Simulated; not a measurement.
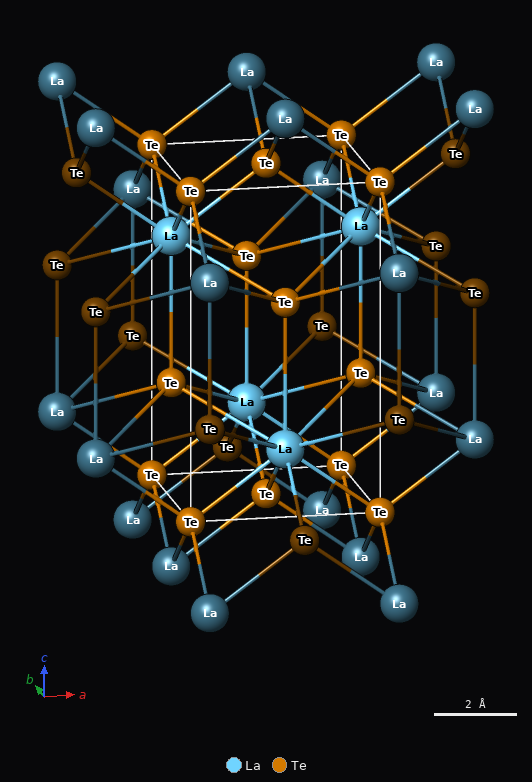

**Figure 1.** The starting structure (ball-and-stick view of the cell of the calculation, seen slightly off an axis; neighbours outside the cell are drawn fainter).

**Run report: LaTe2, geometry relaxation (part 1 of 2)**

System: LaTe2 (P4/nmm, 6 atoms in the cell).
Method: DFT PBE, scalar-relativistic, plane waves, PAW, no spin polarisation.

**Input file**
```yaml
crystal:
  lattice:
    - [4.7627179942, 0.0, 0.0]
    - [0.0, 4.7627179942, 0.0]
    - [0.0, 0.0, 8.3967529407]
  atoms:
    - { symbol: La, position: [0.5, 0.0, 0.2058] }
    - { symbol: La, position: [0.0, 0.5, 0.7942] }
    - { symbol: Te, position: [0.5, 0.0, 0.6497] }
    - { symbol: Te, position: [0.0, 0.5, 0.3503] }
    - { symbol: Te, position: [0.0, 0.0, 0.0] }
    - { symbol: Te, position: [0.5, 0.5, 0.0] }
basis:
  ecutwfc: 420
  ecutrho_ratio: 4
kpoints:
  mp_grid: { grid: [6, 6, 4] }
hamiltonian:
  xc: pbe
scf:
  occupations: { method: gaussian, width: 0.05 }
output:
  forces: true
  stress: true
  eigenvalues: true
relax:
  f_tol: 0.02
  max_steps: 40
  cell: { stress_tol: 0.2, fix: [volume] }
```

Run as:
```bash
dft run input.yaml --threads 8 --pin off --max-ram 15360MiB --backend cpu --events-out ev --progress --plain --runs-dir out
```

**The program's output**
```
Engine: dft, x86_64-unknown-linux-gnu
Pseudopotentials: kind: paw
Pseudopotential: La, paw, valence charge 11, recommended cutoff 420 eV (normal), La.paw
Pseudopotential: Te, paw, valence charge 16, recommended cutoff 420 eV (normal), Te.paw
Functional definition: PBE
  parameter kappa = 0.804
  parameter beta = 0.06672455060314922
  exchange = pbe_x(kappa = kappa, mu = beta*pi^2/3)
  correlation = pbe_c(beta = beta)
Crystal: 6 atoms, lattice volume = 190.468 Å³
Basis set: ecut = 420 eV, 3685 PW (Γ), exchange–correlation on 64×64×120 points (8 copies of the dense FFT grid, shifted against one another)
Bands: 52, of which v1, the nominal top of the filled ones, is band 43 counted from 1 (42 counted from 0)
Symmetry: 16 space group operations
Space group: P4/nmm (ITA 129), of the structure as read, at distance tolerance 5.8e-5 Å
k-points: 30 of 144
Non-local potential: La, projectors of the file, l = 0: 3, l = 1: 2, l = 2: 2, l = 3: 3
Non-local potential: Te, projectors of the file, l = 0: 2, l = 1: 2, l = 2: 2, l = 3: 2
PAW form: soft (Blöchl's): semilocal exchange-correlation on the pseudo side does not see the compensation charge
PAW one-centre angular grid: La, 590 points (default); XC on 64 Gauss nodes
PAW one-centre angular grid: Te, 590 points (default); XC on 64 Gauss nodes
Initial density: superposition of atomic densities (neutral atoms: chi_scale 0, normalization atom), corrected by the library's trained network
Initial wavefunctions: pseudopotential atomic-orbital guess
Functional: x = pbe(κ = 0.804, μ = 0.2195149727645171), c = pbe(β = 0.06672455060314922)
SCF iter   1: F=—  HF=-40425.042850 eV  |F-HF|=—  |Δ(HF+E_count)|=         —  Δρ=4.69e-3  dr2=4.58e-2  ethr=1.77e-3  ⟨swp⟩=8.6  Hψ=6520  notcnv=0  defer=8
preconditioner: auto → Kerker (q_TF=auto, 2.390 Å⁻¹)  [metal: Δε(μ)=0.009 eV  Ē_g=9.817 eV  σ=0.050 eV  W_gap=0.10  n_scr=38 (ndim 8)  ℏωp=17.4 eV  f_vac=0.007  D(μ)=4.49/eV (n_scr^D=36)]
SCF iter   2: F=—  HF=-40425.048478 eV  |F-HF|=—  |Δ(HF+E_count)|=   5.63e-3  Δρ=2.71e-3  dr2=1.63e-2  ethr=5.33e-5  ⟨swp⟩=3.2  Hψ=2780  notcnv=0  defer=82
SCF iter   3: F=—  HF=-40425.053933 eV  |F-HF|=—  |Δ(HF+E_count)|=   5.46e-3  Δρ=6.07e-4  dr2=2.48e-3  ethr=1.90e-5  ⟨swp⟩=3.0  Hψ=2592  notcnv=0  defer=82
SCF iter   4: F=—  HF=-40425.053564 eV  |F-HF|=—  |Δ(HF+E_count)|=   3.69e-4  Δρ=3.25e-4  dr2=8.06e-4  ethr=2.88e-6  ⟨swp⟩=2.1  Hψ=2770  notcnv=0  defer=82
SCF iter   5: F=—  HF=-40425.053482 eV  |F-HF|=—  |Δ(HF+E_count)|=   8.18e-5  Δρ=1.37e-4  dr2=7.85e-5  ethr=9.37e-7  ⟨swp⟩=3.0  Hψ=2785  notcnv=0  defer=82
SCF iter   6: F=—  HF=-40425.053439 eV  |F-HF|=—  |Δ(HF+E_count)|=   4.28e-5  Δρ=3.86e-5  dr2=5.23e-6  ethr=9.13e-8  ⟨swp⟩=2.0  Hψ=1925  notcnv=0  defer=82
SCF iter   7: F=—  HF=-40425.053441 eV  |F-HF|=—  |Δ(HF+E_count)|=   1.67e-6  Δρ=1.27e-5  dr2=6.16e-7  ethr=6.08e-9  ⟨swp⟩=3.0  Hψ=2858  notcnv=0  defer=82
SCF iter   8: F=—  HF=-40425.053441 eV  |F-HF|=—  |Δ(HF+E_count)|=   1.96e-7  Δρ=5.07e-6  dr2=1.08e-7  ethr=1.16e-10  ⟨swp⟩=16.2  Hψ=8053  notcnv=0
SCF iter   9: F=-40425.053441 eV  HF=-40425.053441 eV  |F-HF|=4.00e-9  |Δ(HF+E_count)|=   2.15e-8  Δρ=1.97e-6  dr2=8.82e-9  ethr=1.16e-10  ⟨swp⟩=5.0  Hψ=5626  notcnv=0
SCF 1 converged in 9 iterations: F = -40425.053441 eV  dr2 = 8.82e-9
  greatest PAW one-centre occupation: 0.998 electrons in one spin orbital (limit 2), on the Te atom at site 5 (counted from 0), in its partial waves of l = 2
relax step   1: F+E_penalty+E_count = -40425.05344111 eV  Δ(F+E_penalty+E_count) = +0.000e0 eV  max|allowed force component| = 4.390e0 eV/Å  Δτ_max = 0.0000 Å  P = +8.364 GPa  Ω = 190.468 Å³  fix = [volume]  reactions: volume +8.364 GPa  (9 SCF iters, dr2 threshold 1.00e-7 eV, accepted)
Basis set: ecut = 420 eV, 3693 PW (Γ), exchange–correlation on 64×64×120 points (8 copies of the dense FFT grid, shifted against one another)
Initial density: handed on by an earlier stage of this run
Initial wavefunctions: those handed on with the density
SCF iter   1: F=—  HF=-40427.003947 eV  |F-HF|=—  |Δ(HF+E_count)|=         —  Δρ=1.46e-2  dr2=2.99e0  ethr=3.10e-3  ⟨swp⟩=13.7  Hψ=6854  notcnv=0  defer=3
preconditioner: auto → Kerker (q_TF=auto, 2.390 Å⁻¹)  [metal: Δε(μ)=0.037 eV  Ē_g=9.832 eV  σ=0.050 eV  W_gap=0.36  n_scr=38 (ndim 8)  ℏωp=17.4 eV  f_vac=0.002  D(μ)=2.88/eV (n_scr^D=16)]
SCF iter   2: F=—  HF=-40426.744539 eV  |F-HF|=—  |Δ(HF+E_count)|=   2.59e-1  Δρ=8.66e-3  dr2=1.37e0  ethr=3.10e-3  ⟨swp⟩=2.9  Hψ=2032  notcnv=0  defer=95
SCF iter   3: F=—  HF=-40426.566510 eV  |F-HF|=—  |Δ(HF+E_count)|=   1.78e-1  Δρ=3.96e-3  dr2=4.49e-2  ethr=1.59e-3  ⟨swp⟩=4.8  Hψ=2392  notcnv=0  defer=97
SCF iter   4: F=—  HF=-40426.563240 eV  |F-HF|=—  |Δ(HF+E_count)|=   3.27e-3  Δρ=1.25e-3  dr2=3.60e-2  ethr=5.23e-5  ⟨swp⟩=4.2  Hψ=2447  notcnv=0  defer=78
SCF iter   5: F=—  HF=-40426.559726 eV  |F-HF|=—  |Δ(HF+E_count)|=   3.51e-3  Δρ=6.12e-4  dr2=8.85e-3  ethr=4.18e-5  ⟨swp⟩=2.4  Hψ=1700  notcnv=0  defer=72
SCF iter   6: F=—  HF=-40426.558815 eV  |F-HF|=—  |Δ(HF+E_count)|=   9.11e-4  Δρ=2.22e-4  dr2=6.29e-4  ethr=1.03e-5  ⟨swp⟩=2.4  Hψ=1910  notcnv=0  defer=72
SCF iter   7: F=—  HF=-40426.558813 eV  |F-HF|=—  |Δ(HF+E_count)|=   2.39e-6  Δρ=8.33e-5  dr2=9.57e-5  ethr=7.31e-7  ⟨swp⟩=2.0  Hψ=1891  notcnv=0  defer=72
SCF iter   8: F=—  HF=-40426.558766 eV  |F-HF|=—  |Δ(HF+E_count)|=   4.68e-5  Δρ=3.73e-5  dr2=1.05e-5  ethr=1.11e-7  ⟨swp⟩=2.0  Hψ=2242  notcnv=0  defer=72
SCF iter   9: F=-40426.558766 eV  HF=-40426.558766 eV  |F-HF|=1.73e-7  |Δ(HF+E_count)|=   3.54e-8  Δρ=9.68e-6  dr2=3.08e-7  ethr=6.98e-10  ⟨swp⟩=21.9  Hψ=9878  notcnv=0
SCF 2 converged in 9 iterations: F = -40426.558766 eV  dr2 = 3.08e-7
relax step   2: F+E_penalty+E_count = -40426.55876634 eV  Δ(F+E_penalty+E_count) = -1.505e0 eV  max|allowed force component| = 3.273e0 eV/Å  Δτ_max = 0.1952 Å  P = +4.569 GPa  Ω = 190.468 Å³  fix = [volume]  reactions: volume +4.569 GPa  (9 SCF iters, dr2 threshold 6.00e-7 eV, accepted)
Basis set: ecut = 420 eV, 3725 PW (Γ), exchange–correlation on 64×64×120 points (8 copies of the dense FFT grid, shifted against one another)
iter 1 solved again at ethr=1.88e-3 eV; its pass at ethr=3.10e-3 eV (dr2=1.62e0 eV) is discarded
SCF iter   1: F=—  HF=-40428.022048 eV  |F-HF|=—  |Δ(HF+E_count)|=         —  Δρ=1.10e-2  dr2=1.62e0  ethr=1.88e-3  ⟨swp⟩=1.1  Hψ=10447  notcnv=0
preconditioner: auto → Resta (q_TF=auto, 2.390 Å⁻¹)  ε∞=4.2  [insulator: Δε(μ)=0.142 eV  Ē_g=9.764 eV  σ=0.050 eV  W_gap=0.80  n_scr=46 (ndim 8)  ℏωp=17.4 eV  f_vac=0.000  D(μ)=0.63/eV (n_scr^D=2)  ε∞_Penn≈4.2]
SCF iter   2: F=—  HF=-40427.746567 eV  |F-HF|=—  |Δ(HF+E_count)|=   2.75e-1  Δρ=3.58e-3  dr2=4.96e-2  ethr=1.88e-3  ⟨swp⟩=5.2  Hψ=3043  notcnv=0  defer=7
preconditioner: auto → Kerker (q_TF=auto, 2.390 Å⁻¹)  [metal: Δε(μ)=0.010 eV  Ē_g=9.706 eV  σ=0.050 eV  W_gap=0.11  n_scr=46 (ndim 8)  ℏωp=17.4 eV  f_vac=0.000  D(μ)=3.89/eV (n_scr^D=20)]
SCF iter   3: F=—  HF=-40427.740560 eV  |F-HF|=—  |Δ(HF+E_count)|=   6.01e-3  Δρ=1.72e-3  dr2=6.74e-3  ethr=5.77e-5  ⟨swp⟩=3.7  Hψ=2517  notcnv=0  defer=42
SCF iter   4: F=—  HF=-40427.740000 eV  |F-HF|=—  |Δ(HF+E_count)|=   5.60e-4  Δρ=6.18e-4  dr2=2.63e-3  ethr=7.83e-6  ⟨swp⟩=2.0  Hψ=1898  notcnv=0  defer=40
SCF iter   5: F=—  HF=-40427.739634 eV  |F-HF|=—  |Δ(HF+E_count)|=   3.66e-4  Δρ=1.32e-4  dr2=6.22e-5  ethr=3.06e-6  ⟨swp⟩=2.0  Hψ=2036  notcnv=0  defer=40
SCF iter   6: F=—  HF=-40427.739594 eV  |F-HF|=—  |Δ(HF+E_count)|=   3.97e-5  Δρ=4.80e-5  dr2=9.95e-6  ethr=7.23e-8  ⟨swp⟩=2.1  Hψ=2226  notcnv=0  defer=45
SCF iter   7: F=—  HF=-40427.739595 eV  |F-HF|=—  |Δ(HF+E_count)|=   6.91e-7  Δρ=1.71e-5  dr2=1.28e-6  ethr=1.16e-8  ⟨swp⟩=2.0  Hψ=2769  notcnv=0  defer=45
SCF iter   8: F=-40427.739595 eV  HF=-40427.739595 eV  |F-HF|=8.82e-8  |Δ(HF+E_count)|=   2.35e-7  Δρ=5.19e-6  dr2=2.25e-7  ethr=6.98e-10  ⟨swp⟩=18.1  Hψ=9199  notcnv=0
SCF 3 converged in 8 iterations: F = -40427.739595 eV  dr2 = 2.25e-7
relax step   3: F+E_penalty+E_count = -40427.73959475 eV  Δ(F+E_penalty+E_count) = -1.181e0 eV  max|allowed force component| = 1.723e0 eV/Å  Δτ_max = 0.1949 Å  P = +1.850 GPa  Ω = 190.468 Å³  energy of the carried Pulay correction = -1.116e-17 eV  fix = [volume]  reactions: volume +1.850 GPa  (8 SCF iters, dr2 threshold 6.00e-7 eV, accepted)
iter 1 solved again at ethr=8.57e-4 eV; its pass at ethr=3.10e-3 eV (dr2=7.37e-1 eV) is discarded
SCF iter   1: F=—  HF=-40428.481706 eV  |F-HF|=—  |Δ(HF+E_count)|=         —  Δρ=8.30e-3  dr2=7.36e-1  ethr=8.57e-4  ⟨swp⟩=1.3  Hψ=10955  notcnv=0
preconditioner: auto → Resta (q_TF=auto, 2.390 Å⁻¹)  ε∞=4.2  [insulator: Δε(μ)=0.136 eV  Ē_g=9.711 eV  σ=0.050 eV  W_gap=0.75  n_scr=46 (ndim 8)  ℏωp=17.4 eV  f_vac=0.000  D(μ)=1.68/eV (n_scr^D=2)  ε∞_Penn≈4.2]
SCF iter   2: F=—  HF=-40428.354535 eV  |F-HF|=—  |Δ(HF+E_count)|=   1.27e-1  Δρ=3.86e-3  dr2=7.25e-2  ethr=8.56e-4  ⟨swp⟩=5.1  Hψ=2792  notcnv=0  defer=13
SCF iter   3: F=—  HF=-40428.342320 eV  |F-HF|=—  |Δ(HF+E_count)|=   1.22e-2  Δρ=1.31e-3  dr2=3.11e-3  ethr=8.43e-5  ⟨swp⟩=3.6  Hψ=2651  notcnv=0  defer=96
SCF iter   4: F=—  HF=-40428.342027 eV  |F-HF|=—  |Δ(HF+E_count)|=   2.93e-4  Δρ=3.18e-4  dr2=3.89e-4  ethr=3.62e-6  ⟨swp⟩=2.6  Hψ=2418  notcnv=0  defer=96
SCF iter   5: F=—  HF=-40428.341849 eV  |F-HF|=—  |Δ(HF+E_count)|=   1.78e-4  Δρ=9.09e-5  dr2=1.92e-5  ethr=4.52e-7  ⟨swp⟩=2.0  Hψ=2719  notcnv=0  defer=96
SCF iter   6: F=—  HF=-40428.341853 eV  |F-HF|=—  |Δ(HF+E_count)|=   3.97e-6  Δρ=3.44e-5  dr2=2.48e-6  ethr=2.24e-8  ⟨swp⟩=2.0  Hψ=2490  notcnv=0  defer=94
SCF iter   7: F=-40428.341855 eV  HF=-40428.341855 eV  |F-HF|=1.51e-8  |Δ(HF+E_count)|=   1.53e-6  Δρ=6.17e-6  dr2=1.76e-7  ethr=6.98e-10  ⟨swp⟩=15.9  Hψ=9356  notcnv=0
SCF 4 converged in 7 iterations: F = -40428.341855 eV  dr2 = 1.76e-7
relax step   4: F+E_penalty+E_count = -40428.34185452 eV  Δ(F+E_penalty+E_count) = -6.023e-1 eV  max|allowed force component| = 1.673e-1 eV/Å  Δτ_max = 0.1938 Å  P = +0.951 GPa  Ω = 190.468 Å³  energy of the carried Pulay correction = -3.719e-18 eV  fix = [volume]  reactions: volume +0.951 GPa  (7 SCF iters, dr2 threshold 6.00e-7 eV, accepted)
Basis set: ecut = 420 eV, 3727 PW (Γ), exchange–correlation on 64×64×120 points (8 copies of the dense FFT grid, shifted against one another)
iter 1 solved again at ethr=9.30e-6 eV; its pass at ethr=3.10e-3 eV (dr2=7.99e-3 eV) is discarded
SCF iter   1: F=—  HF=-40428.399698 eV  |F-HF|=—  |Δ(HF+E_count)|=         —  Δρ=1.61e-3  dr2=9.13e-3  ethr=9.30e-6  ⟨swp⟩=3.2  Hψ=9850  notcnv=0
preconditioner: auto → Kerker (q_TF=auto, 2.390 Å⁻¹)  [metal: Δε(μ)=0.092 eV  Ē_g=9.716 eV  σ=0.050 eV  W_gap=0.50  n_scr=46 (ndim 8)  ℏωp=17.4 eV  f_vac=0.000  D(μ)=1.64/eV (n_scr^D=2)]
SCF iter   2: F=—  HF=-40428.398208 eV  |F-HF|=—  |Δ(HF+E_count)|=   1.49e-3  Δρ=1.10e-3  dr2=4.84e-3  ethr=9.30e-6  ⟨swp⟩=1.0  Hψ=1560  notcnv=0
SCF iter   3: F=—  HF=-40428.396910 eV  |F-HF|=—  |Δ(HF+E_count)|=   1.30e-3  Δρ=2.21e-4  dr2=2.21e-4  ethr=5.63e-6  ⟨swp⟩=2.0  Hψ=2249  notcnv=0
SCF iter   4: F=—  HF=-40428.396798 eV  |F-HF|=—  |Δ(HF+E_count)|=   1.12e-4  Δρ=1.01e-4  dr2=6.67e-5  ethr=2.57e-7  ⟨swp⟩=2.0  Hψ=2382  notcnv=0
SCF iter   5: F=—  HF=-40428.396785 eV  |F-HF|=—  |Δ(HF+E_count)|=   1.28e-5  Δρ=3.71e-5  dr2=1.26e-5  ethr=7.76e-8  ⟨swp⟩=2.6  Hψ=2585  notcnv=0
SCF iter   6: F=—  HF=-40428.396784 eV  |F-HF|=—  |Δ(HF+E_count)|=   1.34e-6  Δρ=1.31e-5  dr2=1.58e-6  ethr=1.47e-8  ⟨swp⟩=2.1  Hψ=2312  notcnv=0
SCF iter   7: F=-40428.396784 eV  HF=-40428.396784 eV  |F-HF|=1.89e-7  |Δ(HF+E_count)|=   7.58e-8  Δρ=6.41e-6  dr2=2.89e-7  ethr=6.98e-10  ⟨swp⟩=15.5  Hψ=9455  notcnv=0
SCF 5 converged in 7 iterations: F = -40428.396784 eV  dr2 = 2.89e-7
relax step   5: F+E_penalty+E_count = -40428.39678365 eV  Δ(F+E_penalty+E_count) = -5.493e-2 eV  max|allowed force component| = 1.563e-1 eV/Å  Δτ_max = 0.0112 Å  P = +0.881 GPa  Ω = 190.468 Å³  energy of the carried Pulay correction = -1.116e-17 eV  fix = [volume]  reactions: volume +0.881 GPa  (7 SCF iters, dr2 threshold 6.00e-7 eV, accepted)
Basis set: ecut = 420 eV, 3719 PW (Γ), exchange–correlation on 64×64×120 points (8 copies of the dense FFT grid, shifted against one another)
iter 1 solved again at ethr=6.58e-5 eV; its pass at ethr=3.10e-3 eV (dr2=5.66e-2 eV) is discarded
SCF iter   1: F=—  HF=-40428.413237 eV  |F-HF|=—  |Δ(HF+E_count)|=         —  Δρ=2.64e-3  dr2=5.87e-2  ethr=6.58e-5  ⟨swp⟩=2.8  Hψ=9298  notcnv=0  defer=4
preconditioner: auto → Resta (q_TF=auto, 2.390 Å⁻¹)  ε∞=4.2  [insulator: Δε(μ)=0.115 eV  Ē_g=9.729 eV  σ=0.050 eV  W_gap=0.88  n_scr=46 (ndim 8)  ℏωp=17.4 eV  f_vac=0.000  D(μ)=1.02/eV (n_scr^D=2)  ε∞_Penn≈4.2]
SCF iter   2: F=—  HF=-40428.401981 eV  |F-HF|=—  |Δ(HF+E_count)|=   1.13e-2  Δρ=1.02e-3  dr2=3.96e-3  ethr=6.58e-5  ⟨swp⟩=4.0  Hψ=2289  notcnv=0  defer=1
SCF iter   3: F=—  HF=-40428.401399 eV  |F-HF|=—  |Δ(HF+E_count)|=   5.83e-4  Δρ=3.91e-4  dr2=2.91e-4  ethr=4.60e-6  ⟨swp⟩=2.5  Hψ=2460  notcnv=0
SCF iter   4: F=—  HF=-40428.401320 eV  |F-HF|=—  |Δ(HF+E_count)|=   7.88e-5  Δρ=1.03e-4  dr2=3.03e-5  ethr=3.39e-7  ⟨swp⟩=2.0  Hψ=2712  notcnv=0
SCF iter   5: F=—  HF=-40428.401315 eV  |F-HF|=—  |Δ(HF+E_count)|=   4.34e-6  Δρ=2.90e-5  dr2=2.30e-6  ethr=3.52e-8  ⟨swp⟩=2.0  Hψ=2697  notcnv=0
SCF iter   6: F=-40428.401316 eV  HF=-40428.401316 eV  |F-HF|=3.19e-7  |Δ(HF+E_count)|=   6.39e-7  Δρ=7.44e-6  dr2=4.55e-7  ethr=6.98e-10  ⟨swp⟩=15.3  Hψ=9906  notcnv=0
SCF 6 converged in 6 iterations: F = -40428.401316 eV  dr2 = 4.55e-7
relax step   6: F+E_penalty+E_count = -40428.40131579 eV  Δ(F+E_penalty+E_count) = -4.532e-3 eV  max|allowed force component| = 1.322e-1 eV/Å  Δτ_max = 0.0427 Å  P = +0.957 GPa  Ω = 190.468 Å³  energy of the carried Pulay correction = -3.719e-18 eV  fix = [volume]  reactions: volume +0.957 GPa  (6 SCF iters, dr2 threshold 6.00e-7 eV, accepted)
Basis set: ecut = 420 eV, 3711 PW (Γ), exchange–correlation on 64×64×120 points (8 copies of the dense FFT grid, shifted against one another)
iter 1 solved again at ethr=1.13e-5 eV; its pass at ethr=3.10e-3 eV (dr2=9.76e-3 eV) is discarded
SCF iter   1: F=—  HF=-40428.410244 eV  |F-HF|=—  |Δ(HF+E_count)|=         —  Δρ=1.26e-3  dr2=1.21e-2  ethr=1.13e-5  ⟨swp⟩=2.8  Hψ=8233  notcnv=0  defer=1
preconditioner: auto → Resta (q_TF=auto, 2.390 Å⁻¹)  ε∞=4.2  [insulator: Δε(μ)=0.100 eV  Ē_g=9.720 eV  σ=0.050 eV  W_gap=0.74  n_scr=46 (ndim 8)  ℏωp=17.4 eV  f_vac=0.000  D(μ)=1.86/eV (n_scr^D=2)  ε∞_Penn≈4.2]
SCF iter   2: F=—  HF=-40428.408094 eV  |F-HF|=—  |Δ(HF+E_count)|=   2.15e-3  Δρ=4.74e-4  dr2=4.36e-4  ethr=1.13e-5  ⟨swp⟩=2.9  Hψ=2564  notcnv=0
preconditioner: auto → Kerker (q_TF=auto, 2.390 Å⁻¹)  [metal: Δε(μ)=0.044 eV  Ē_g=9.727 eV  σ=0.050 eV  W_gap=0.42  n_scr=46 (ndim 8)  ℏωp=17.4 eV  f_vac=0.000  D(μ)=1.67/eV (n_scr^D=2)]
SCF iter   3: F=—  HF=-40428.407910 eV  |F-HF|=—  |Δ(HF+E_count)|=   1.84e-4  Δρ=2.27e-4  dr2=9.50e-5  ethr=5.06e-7  ⟨swp⟩=2.5  Hψ=2548  notcnv=0
SCF iter   4: F=—  HF=-40428.407910 eV  |F-HF|=—  |Δ(HF+E_count)|=   7.74e-7  Δρ=5.17e-5  dr2=1.28e-5  ethr=1.10e-7  ⟨swp⟩=2.2  Hψ=2388  notcnv=0
SCF iter   5: F=—  HF=-40428.407909 eV  |F-HF|=—  |Δ(HF+E_count)|=   5.17e-7  Δρ=1.75e-5  dr2=1.08e-6  ethr=1.49e-8  ⟨swp⟩=2.1  Hψ=2760  notcnv=0
SCF iter   6: F=-40428.407909 eV  HF=-40428.407909 eV  |F-HF|=3.96e-9  |Δ(HF+E_count)|=   1.06e-7  Δρ=5.07e-6  dr2=7.46e-8  ethr=6.98e-10  ⟨swp⟩=13.0  Hψ=9154  notcnv=0
the search or the solves at the SCF's close seem to have found levels that the self-consistency loop had missed (the run counts 2). By its estimate they hold under 1e-12 electrons; where the run keeps them, the occupations were computed again with them
SCF 7 converged in 6 iterations: F = -40428.407909 eV  dr2 = 7.46e-8
```

Timing: the PBE fixed-volume relaxation behind this (6 atoms in its input) took 9.2 s of wall time on 8 threads of AMD EPYC 9R45 (Zen 5), with a peak memory of 1 GiB. The host was shared, so the time is rough. The program was a development build.
